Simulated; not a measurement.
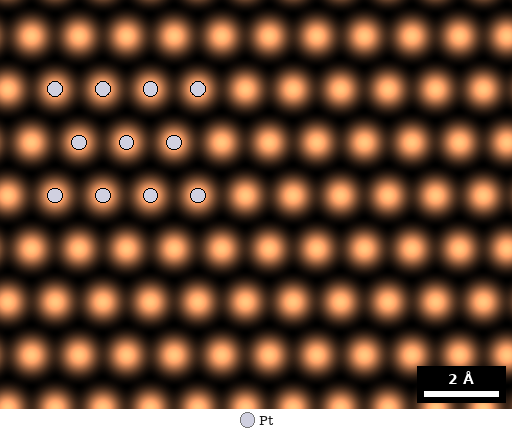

HAADF-like image of Pt (Fd-3m, No. 227) along [210]. Simulated incoherent Z contrast: every atom adds Z^1.8 spread by a probe of 0.68 Å full width; channelling and multiple scattering are left out. The probe carries 15 % of its weight in a tail 2.5 times as wide. The display is stretched by a gamma of 0.8; percentages refer to the linear signal. Model: coordinates from a relaxation with DFT, revPBE, plane waves (420 eV) with PAW, scalar-relativistic; the starting structure was generated, so it need not be a known form of this composition.

Coloured dots in one corner mark the columns of the model.

> Describe what the image shows.

The columns repeat on a centred rectangular net of 1.30 × 2.91 Å (plane group c2mm). All columns are alike (Pt). The shortest distance between visible columns is 1.30 Å in projection. Along the beam the structure repeats every 13.00 Å (by the cell; the image doesn't show it).

Timing: the revPBE relaxation behind this (2 atoms in its input) took 7.8 s (wall time) on 2 threads of Arm Neoverse V1. The host was shared, so the time is rough. The program was a development build.
